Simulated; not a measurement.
**I: geometry relaxation (part 2 of 2)**

Continued. System: I (2 atoms in the cell). Method: DFT, PBE, PAW with the program's default frozen-core files, scalar-relativistic, no spin polarisation; cutoff 420 eV, 13×13×7 k-mesh, Fermi–Dirac smearing of 0.08 eV. The structure was built on a prototype by a generator; it need not be a known phase. Its volume is 0.90 times that of the source entry. It belongs to a series of runs on one base structure; here: hcp relaxed under pressure, PAW files.

Geometry of the input (Å; fractional positions):
```
3.5576  0.0000  0.0000
-1.7788  3.0809  0.0000
0.0000  0.0000  5.7632
I  0.3333  0.6667  0.2500
I  0.6667  0.3333  0.7500
```

## Output, continued
```
SCF iter   1: F=—  HF=-15024.981426 eV  |F-HF|=—  |Δ(HF+E_count)|=         —  Δρ=1.79e-3  dr2=5.90e-5  ethr=6.00e-7  ⟨swp⟩=2.7  Hψ=12982  notcnv=0
preconditioner: auto → LDOS  [metal: Δε(μ)=0.023 eV  Ē_g=10.659 eV  σ=0.080 eV  W_gap=0.07  n_scr=20 (ndim 8)  ℏωp=17.0 eV  f_vac=0.010  D(μ)=2.05/eV (n_scr^D=20)  β→1.0]
SCF iter   2: F=—  HF=-15025.002977 eV  |F-HF|=—  |Δ(HF+E_count)|=   2.16e-2  Δρ=8.36e-5  dr2=8.72e-6  ethr=1.74e-7  ⟨swp⟩=2.0  Hψ=2396  notcnv=0
SCF iter   3: F=—  HF=-15025.002977 eV  |F-HF|=—  |Δ(HF+E_count)|=   5.85e-8  Δρ=3.43e-5  dr2=6.82e-7  ethr=2.56e-8  ⟨swp⟩=3.0  Hψ=3421  notcnv=0
SCF iter   4: F=—  HF=-15025.002978 eV  |F-HF|=—  |Δ(HF+E_count)|=   7.40e-7  Δρ=1.26e-5  dr2=1.31e-7  ethr=2.01e-9  ⟨swp⟩=2.0  Hψ=3139  notcnv=0
SCF iter   5: F=—  HF=-15025.002978 eV  |F-HF|=—  |Δ(HF+E_count)|=   5.48e-8  Δρ=1.80e-6  dr2=1.23e-9  ethr=3.86e-10  ⟨swp⟩=2.0  Hψ=3205  notcnv=0
SCF iter   6: F=—  HF=-15025.002978 eV  |F-HF|=—  |Δ(HF+E_count)|=   2.19e-9  Δρ=3.89e-7  dr2=4.63e-11  ethr=3.62e-12  ⟨swp⟩=2.0  Hψ=3258  notcnv=0
SCF iter   7: F=-15025.002978 eV  HF=-15025.002978 eV  |F-HF|=1.82e-12  |Δ(HF+E_count)|=  2.24e-10  Δρ=6.00e-8  dr2=1.29e-12  ethr=1.00e-12  ⟨swp⟩=7.3  Hψ=9007  notcnv=0
SCF 10 converged in 7 iterations: F = -15025.002978 eV  dr2 = 1.29e-12
relax step  10: F+E_penalty+E_count = -15025.00297811 eV  Δ(F+E_penalty+E_count) = -2.411e-3 eV  max|allowed force component| = 1.359e-17 eV/Å  Δτ_max = 0.0000 Å  P = +3.494 GPa  Ω = 66.723 Å³  stress off target by 1.49e-1 GPa  SCF on the basis re-selected at this cell (its energy is not comparable with the rows above)  (7 SCF iters)
basis re-selected at this cell: Δ(F+E_penalty+E_count) = -2.411e-3 eV, ΔP = +0.097 GPa vs the last step (what re-selecting the basis moved, of the pressure what is left beyond the Pulay correction that the steps carried, after the strain that the cell walked since its last selection, with what the two solves' SCF thresholds leave and, on support functions, any second-order correction that the steps lacked; it is no measure of the basis error at this ecutwfc). The dense FFT grid was sized anew with the basis: this SCF ran on 27×27×36 points, the steps before it on 24×24×40, so part of this shift can come from that change (see relax.cell in the input reference). This SCF's stress stands 1.49e-1 GPa from its target on what of the cell is left free (relax.cell.stress_tol is 3.00e-2 GPa) and its largest allowed force component is 1.36e-17 eV/Å (relax.f_tol is 5.00e-3 eV/Å): not within both, so this SCF does not close the relaxation
Crystal: 2 atoms, lattice volume = 66.959 Å³
Basis set: ecut = 420 eV, 1325 PW (Γ), exchange–correlation on 54×54×72 points (8 copies of the dense FFT grid, shifted against one another)
iter 1 solved again at ethr=3.62e-8 eV; its pass at ethr=3.10e-3 eV (dr2=1.23e-5 eV) is discarded
SCF iter   1: F=—  HF=-15025.008177 eV  |F-HF|=—  |Δ(HF+E_count)|=         —  Δρ=6.21e-5  dr2=2.91e-6  ethr=3.62e-8  ⟨swp⟩=3.0  Hψ=11017  notcnv=0
preconditioner: auto → LDOS  [metal: Δε(μ)=0.021 eV  Ē_g=10.646 eV  σ=0.080 eV  W_gap=0.07  n_scr=20 (ndim 8)  ℏωp=17.0 eV  f_vac=0.013  D(μ)=2.07/eV (n_scr^D=20)  β→1.0]
SCF iter   2: F=—  HF=-15025.008180 eV  |F-HF|=—  |Δ(HF+E_count)|=   2.84e-6  Δρ=2.02e-5  dr2=1.54e-7  ethr=8.56e-9  ⟨swp⟩=2.8  Hψ=3267  notcnv=0
SCF iter   3: F=-15025.008180 eV  HF=-15025.008180 eV  |F-HF|=3.68e-8  |Δ(HF+E_count)|=   6.36e-8  Δρ=7.52e-6  dr2=3.68e-8  ethr=1.63e-10  ⟨swp⟩=7.7  Hψ=8568  notcnv=0
SCF 11 converged in 3 iterations: F = -15025.008180 eV  dr2 = 3.68e-8
relax step  11: F+E_penalty+E_count = -15025.00817994 eV  Δ(F+E_penalty+E_count) = -5.202e-3 eV  max|allowed force component| = 1.793e-17 eV/Å  Δτ_max = 0.0000 Å  P = +3.420 GPa  Ω = 66.959 Å³  energy of the carried Pulay correction = -2.811e-5 eV  (3 SCF iters, dr2 threshold 5.53e-8 eV, accepted)
Crystal: 2 atoms, lattice volume = 67.022 Å³
iter 1 solved again at ethr=2.45e-9 eV; its pass at ethr=3.10e-3 eV (dr2=8.34e-7 eV) is discarded
SCF iter   1: F=—  HF=-15025.009508 eV  |F-HF|=—  |Δ(HF+E_count)|=         —  Δρ=2.11e-5  dr2=3.54e-7  ethr=2.45e-9  ⟨swp⟩=3.0  Hψ=10995  notcnv=0
preconditioner: auto → LDOS  [metal: Δε(μ)=0.020 eV  Ē_g=10.644 eV  σ=0.080 eV  W_gap=0.06  n_scr=20 (ndim 8)  ℏωp=17.0 eV  f_vac=0.013  D(μ)=2.07/eV (n_scr^D=20)  β→1.0]
SCF iter   2: F=—  HF=-15025.009511 eV  |F-HF|=—  |Δ(HF+E_count)|=   3.07e-6  Δρ=8.93e-6  dr2=3.05e-8  ethr=1.04e-9  ⟨swp⟩=2.0  Hψ=3205  notcnv=0
SCF iter   3: F=—  HF=-15025.009511 eV  |F-HF|=—  |Δ(HF+E_count)|=   4.67e-9  Δρ=2.27e-6  dr2=3.90e-9  ethr=8.98e-11  ⟨swp⟩=2.0  Hψ=3204  notcnv=0
SCF iter   4: F=-15025.009511 eV  HF=-15025.009511 eV  |F-HF|=1.64e-10  |Δ(HF+E_count)|=  4.22e-10  Δρ=6.59e-7  dr2=3.51e-10  ethr=7.13e-12  ⟨swp⟩=6.0  Hψ=7229  notcnv=0
SCF 12 converged in 4 iterations: F = -15025.009511 eV  dr2 = 3.51e-10
relax step  12: F+E_penalty+E_count = -15025.00951059 eV  Δ(F+E_penalty+E_count) = -1.331e-3 eV  max|allowed force component| = 7.517e-18 eV/Å  Δτ_max = 0.0000 Å  P = +3.401 GPa  Ω = 67.022 Å³  energy of the carried Pulay correction = -3.562e-5 eV  (4 SCF iters, dr2 threshold 2.42e-9 eV, accepted)
iter 1 solved again at ethr=3.42e-7 eV; its pass at ethr=3.10e-3 eV (dr2=1.16e-4 eV) is discarded
SCF iter   1: F=—  HF=-15025.008609 eV  |F-HF|=—  |Δ(HF+E_count)|=         —  Δρ=2.64e-4  dr2=1.02e-6  ethr=3.42e-7  ⟨swp⟩=2.9  Hψ=13100  notcnv=0
SCF iter   2: F=—  HF=-15025.009547 eV  |F-HF|=—  |Δ(HF+E_count)|=   9.38e-4  Δρ=5.28e-6  dr2=2.86e-8  ethr=3.00e-9  ⟨swp⟩=2.0  Hψ=2402  notcnv=0
SCF iter   3: F=—  HF=-15025.009548 eV  |F-HF|=—  |Δ(HF+E_count)|=   6.40e-8  Δρ=1.61e-6  dr2=2.41e-9  ethr=8.43e-11  ⟨swp⟩=2.0  Hψ=2373  notcnv=0
SCF iter   4: F=—  HF=-15025.009548 eV  |F-HF|=—  |Δ(HF+E_count)|=   2.01e-9  Δρ=3.99e-7  dr2=1.10e-10  ethr=7.10e-12  ⟨swp⟩=2.0  Hψ=2369  notcnv=0
SCF iter   5: F=-15025.009548 eV  HF=-15025.009548 eV  |F-HF|=3.64e-12  |Δ(HF+E_count)|=  3.64e-12  Δρ=8.11e-8  dr2=2.00e-12  ethr=1.00e-12  ⟨swp⟩=8.2  Hψ=9351  notcnv=0
SCF 13 converged in 5 iterations: F = -15025.009548 eV  dr2 = 2.00e-12
relax step  13: F+E_penalty+E_count = -15025.00954756 eV  Δ(F+E_penalty+E_count) = -3.697e-5 eV  max|allowed force component| = 1.185e-17 eV/Å  Δτ_max = 0.0000 Å  P = +3.400 GPa  Ω = 67.022 Å³  stress off target by 2.67e-5 GPa  SCF on the basis re-selected at this cell (its energy is not comparable with the rows above)  (5 SCF iters)
```

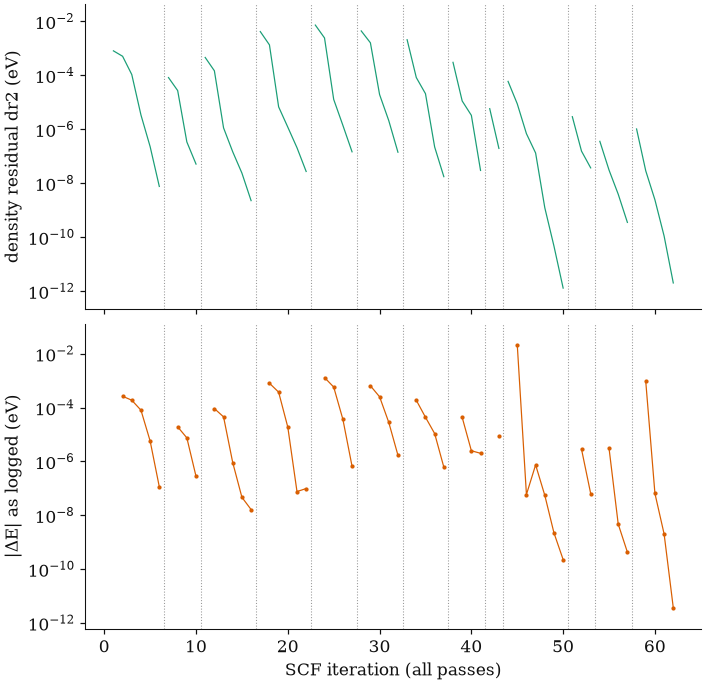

Figure 1. Convergence of the self-consistent field: density residual dr2 and size of the energy change against the SCF iteration. The dotted lines part the SCF passes of the relaxation: geometry steps, rejected trials and re-solves on a re-selected basis. The 13 passes take 2 to 7 iterations each, 62 in all.

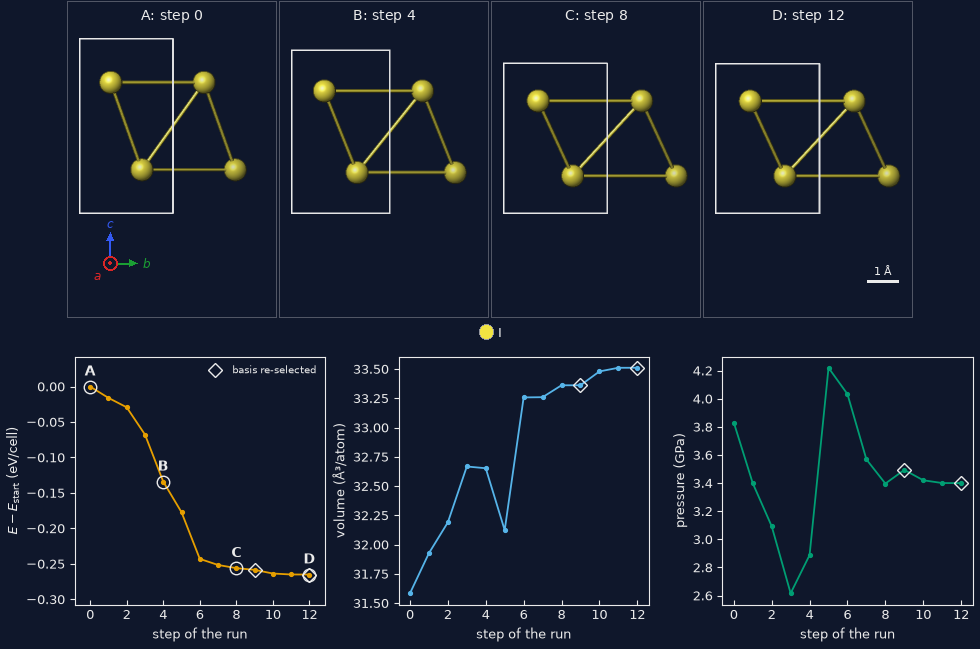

Figure 2. Frames of the relaxation (ball-and-stick view of the cell of the calculation, repeated 1 × 2 × 1, along the a axis) above the curves, on which the letters mark them (the first geometry is step 0 here and step 1 in the log).

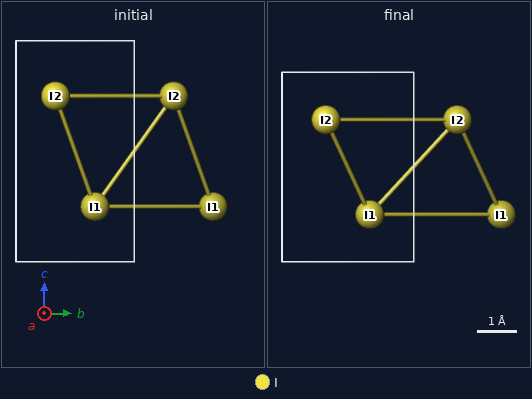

Figure 3. Before (left) and after (right) the relaxation, at one scale (ball-and-stick view of the cell of the calculation, repeated 1 × 2 × 1, along the a axis). Over 10 geometry steps the energy falls by 0.265 eV per cell of the calculation. All forces vanish by symmetry, so only the cell relaxes. Pressure: 3.83 GPa at the start and 3.40 GPa at the end. The atoms keep their places relative to the cell (all moves are under 0.005 Å). Cell: a = b 3.558 → 3.958 Å (+11.3 %), c 5.763 → 4.940 Å (−14.3 %). Volume +6.1 %. Distances before and after: I1–I1 3.558 → 3.958 Å, I1–I2 3.539 → 3.365 Å. The space group stays P6_3/mmc (No. 194). The energy change given includes the shifts at the re-selections in mid-walk, which come without any move. A last SCF at the same geometry on a re-selected plane-wave basis shifts the energy by next to nothing (0.0 meV per cell of the calculation). (Atoms are counted from 1 in the order of the input.)

```
basis re-selected at this cell: Δ(F+E_penalty+E_count) = -3.697e-5 eV, ΔP = -0.001 GPa vs the last step (what re-selecting the basis moved, of the pressure what is left beyond the Pulay correction that the steps carried, after the strain that the cell walked since its last selection, with what the two solves' SCF thresholds leave and, on support functions, any second-order correction that the steps lacked; it is no measure of the basis error at this ecutwfc). This SCF's stress stands 2.67e-5 GPa from its target on what of the cell is left free (relax.cell.stress_tol is 3.00e-2 GPa) and its largest allowed force component is 1.19e-17 eV/Å (relax.f_tol is 5.00e-3 eV/Å): within both
SCF converged after 5 iterations
Free energy (F): -15025.009548 eV
Harris-Foulkes:  -15025.009548 eV  (|F-HF|=3.64e-12)
Internal energy: -15024.965335 eV  (E = F + TS)
E sigma→0 (E₀):  -15024.987441 eV
Entropy (-TS):   -0.044213 eV (-22.106 meV/atom)
Fermi energy:    8.383247 eV
--- Per-component energies (eV) ---
  E_band       = -694.456264
  E_kinetic    = 378.261790
  E_local      = -3461.118854  (includes V_loc(G=0)·N_el)
  E_nonlocal   = -184.843338
  E_hartree    = 1827.930778
  E_xc         = -256.377277
  E_vxc        = -257.458392  (∫ρ·V_xc dr)
  E_paw        = -9627.959933  (= ΣΔE_a)
  E_vpaw       = -825.159017  (= ΣTr[D̂ρ^β])
  E_aug_tail   = 0.000007  (compensation charges beyond the density's cutoff)
  E_ewald      = -3700.858509
  E_smearing   = -0.044213  (= −TS)
  E_closure    = 0.000000  (closes the sum)
  Σ components = -15025.009548   (vs F -15025.009548, Δ=0.00e0)
--- Forces (eV/Å), atoms counted from 1 ---
  atom   1  I     -0.00000000     0.00000000     0.00000000
  atom   2  I      0.00000000    -0.00000000    -0.00000000
  max |Σ_I F_I| component: 1.73e-18 eV/Å
--- Stress (GPa, compression-positive) ---
        3.400027       0.000000      -0.000000
        0.000000       3.400027      -0.000000
       -0.000000      -0.000000       3.400022
  P = ⅓ Tr σ = 3.4000 GPa (34.000 kbar)
--- Band table (eV; the first three rows and the last of 84) ---
  k-point 0: bands = ["-36.8910", "-36.8876", "-36.8581", "-36.8581", "-36.8435", "-36.8435", "-36.7467", "-36.7467", "-36.7463", "-36.7463", "-5.8436", "-2.9818", "3.3649", "6.7389", "6.7389", "8.4945", "8.4945", "9.9376", "12.7651", "14.7204", "16.6453"]
  k-point 1: bands = ["-36.8908", "-36.8878", "-36.8575", "-36.8575", "-36.8443", "-36.8443", "-36.7467", "-36.7467", "-36.7463", "-36.7463", "-5.7471", "-3.2147", "3.7172", "6.8180", "6.8180", "8.4039", "8.4039", "9.4799", "12.9785", "14.9722", "16.1951"]
  k-point 2: bands = ["-36.8903", "-36.8883", "-36.8556", "-36.8556", "-36.8465", "-36.8465", "-36.7465", "-36.7465", "-36.7463", "-36.7463", "-5.4626", "-3.7712", "4.6220", "7.0446", "7.0446", "8.1480", "8.1480", "8.4150", "13.6077", "15.4208", "15.8063"]
  k-point 83: bands = ["-36.8889", "-36.8889", "-36.8535", "-36.8509", "-36.8505", "-36.8490", "-36.7460", "-36.7456", "-36.7455", "-36.7449", "-3.9774", "-3.9065", "3.5309", "3.6122", "4.9106", "5.6433", "9.1367", "9.3106", "16.4833", "16.6231", "17.0044"]
--- Relaxed structure (11 steps of the walk, 11 accepted, 2 SCFs on fresh bases) ---
  F+E_penalty+E_count = -15025.00954756 eV   max|allowed force component| = 1.185e-17 eV/Å   (the final SCF, on the basis selected at the relaxed cell)
  cell:  # Å, volume = 67.0219 Å³
    - [3.958078352765054, 3.211752825548988e-11, -1.6175503971826003e-29]
    - [-1.9790391764103414, 3.4277964036477426, -1.7263245306095536e-18]
    - [-8.535252670654463e-34, -3.2292883412171014e-18, 4.939890023590572]
  atoms:
    - { symbol: I, position: [0.3333333333333332, 0.6666666666666665, 0.25] }
    - { symbol: I, position: [0.6666666666666665, 0.3333333333333332, 0.7500000000000002] }
```

## Trajectory as extended XYZ (Å, eV, eV/Å), 13 frames, from step=1 to step=13
```
2
Lattice="3.5576 0.0000 0.0000 -1.7788 3.0809 0.0000 0.0000 0.0000 5.7632" Properties=species:S:1:pos:R:3:forces:R:3 step=1 energy=-15024.74458 pressure_GPa=3.83
I     0.0000    2.0540    1.4408    0.0000   0.0000   0.0000
I     1.7788    1.0270    4.3224    0.0000   0.0000   0.0000
2
Lattice="3.5756 0.0000 0.0000 -1.7878 3.0966 0.0000 0.0000 0.0000 5.7671" Properties=species:S:1:pos:R:3:forces:R:3 step=2 energy=-15024.76051 pressure_GPa=3.40
I     0.0000    2.0644    1.4418    0.0000   0.0000   0.0000
I     1.7878    1.0322    4.3253    0.0000   0.0000   0.0000
2
Lattice="3.5988 0.0000 0.0000 -1.7994 3.1167 0.0000 0.0000 0.0000 5.7400" Properties=species:S:1:pos:R:3:forces:R:3 step=3 energy=-15024.77381 pressure_GPa=3.09
I     0.0000    2.0778    1.4350    0.0000   0.0000   0.0000
I     1.7994    1.0389    4.3050    0.0000   0.0000   0.0000
2
Lattice="3.6610 0.0000 0.0000 -1.8305 3.1705 0.0000 0.0000 0.0000 5.6289" Properties=species:S:1:pos:R:3:forces:R:3 step=4 energy=-15024.81224 pressure_GPa=2.62
I     0.0000    2.1137    1.4072    0.0000   0.0000   0.0000
I     1.8305    1.0568    4.2217    0.0000   0.0000   0.0000
2
Lattice="3.7407 0.0000 0.0000 -1.8704 3.2395 0.0000 0.0000 0.0000 5.3890" Properties=species:S:1:pos:R:3:forces:R:3 step=5 energy=-15024.87864 pressure_GPa=2.89
I     0.0000    2.1597    1.3473    0.0000   0.0000   0.0000
I     1.8704    1.0798    4.0418    0.0000   0.0000   0.0000
2
Lattice="3.8121 0.0000 0.0000 -1.9061 3.3014 0.0000 0.0000 0.0000 5.1049" Properties=species:S:1:pos:R:3:forces:R:3 step=6 energy=-15024.92174 pressure_GPa=4.22
I     0.0000    2.2009    1.2762    0.0000   0.0000   0.0000
I     1.9061    1.1005    3.8287    0.0000   0.0000   0.0000
2
Lattice="3.9864 0.0000 0.0000 -1.9932 3.4523 0.0000 0.0000 0.0000 4.8331" Properties=species:S:1:pos:R:3:forces:R:3 step=7 energy=-15024.98754 pressure_GPa=4.03
I     0.0000    2.3016    1.2083    0.0000   0.0000   0.0000
I     1.9932    1.1508    3.6248    0.0000   0.0000   0.0000
2
Lattice="3.9443 0.0000 0.0000 -1.9722 3.4159 0.0000 0.0000 0.0000 4.9371" Properties=species:S:1:pos:R:3:forces:R:3 step=8 energy=-15024.99610 pressure_GPa=3.57
I     0.0000    2.2773    1.2343    0.0000   0.0000   0.0000
I     1.9722    1.1386    3.7028    0.0000   0.0000   0.0000
2
Lattice="3.9445 0.0000 0.0000 -1.9722 3.4160 0.0000 0.0000 0.0000 4.9518" Properties=species:S:1:pos:R:3:forces:R:3 step=9 energy=-15025.00057 pressure_GPa=3.40
I     0.0000    2.2774    1.2379    0.0000   0.0000   0.0000
I     1.9722    1.1387    3.7138    0.0000   0.0000   0.0000
2
Lattice="3.9445 0.0000 0.0000 -1.9722 3.4160 0.0000 0.0000 0.0000 4.9518" Properties=species:S:1:pos:R:3:forces:R:3 step=10 energy=-15025.00298 pressure_GPa=3.49
I     0.0000    2.2774    1.2379    0.0000   0.0000   0.0000
I     1.9722    1.1387    3.7138    0.0000   0.0000   0.0000
2
Lattice="3.9553 0.0000 0.0000 -1.9776 3.4254 0.0000 0.0000 0.0000 4.9422" Properties=species:S:1:pos:R:3:forces:R:3 step=11 energy=-15025.00818 pressure_GPa=3.42
I     0.0000    2.2836    1.2356    0.0000   0.0000   0.0000
I     1.9776    1.1418    3.7067    0.0000   0.0000   0.0000
2
Lattice="3.9581 0.0000 0.0000 -1.9790 3.4278 0.0000 0.0000 0.0000 4.9399" Properties=species:S:1:pos:R:3:forces:R:3 step=12 energy=-15025.00951 pressure_GPa=3.40
I     0.0000    2.2852    1.2350    0.0000   0.0000   0.0000
I     1.9790    1.1426    3.7049    0.0000   0.0000   0.0000
2
Lattice="3.9581 0.0000 0.0000 -1.9790 3.4278 0.0000 0.0000 0.0000 4.9399" Properties=species:S:1:pos:R:3:forces:R:3 step=13 energy=-15025.00955 pressure_GPa=3.40
I     0.0000    2.2852    1.2350    0.0000   0.0000   0.0000
I     1.9790    1.1426    3.7049    0.0000   0.0000   0.0000
```

## Summary

```csv
quantity,value
outcome,converged
space group (tolerance 0.01 Å),P6₃/mmc (194)
electrons treated,34
free energy,−15025.0095 eV
Fermi energy,8.383 eV
pressure,3.40 GPa
final volume,67.02 Å³
largest force (length of the vector) at the end,under 0.001 eV/Å
final cell,"a = 3.958 Å, b = 3.958 Å, c = 4.940 Å, α = 90.00°, β = 90.00°, γ = 120.00°"
wall time,22 s
peak memory,0.45 GiB
```

Hardware: one thread of AMD EPYC 9R45 (Zen 5). The host was shared with other jobs. The program was a development build.
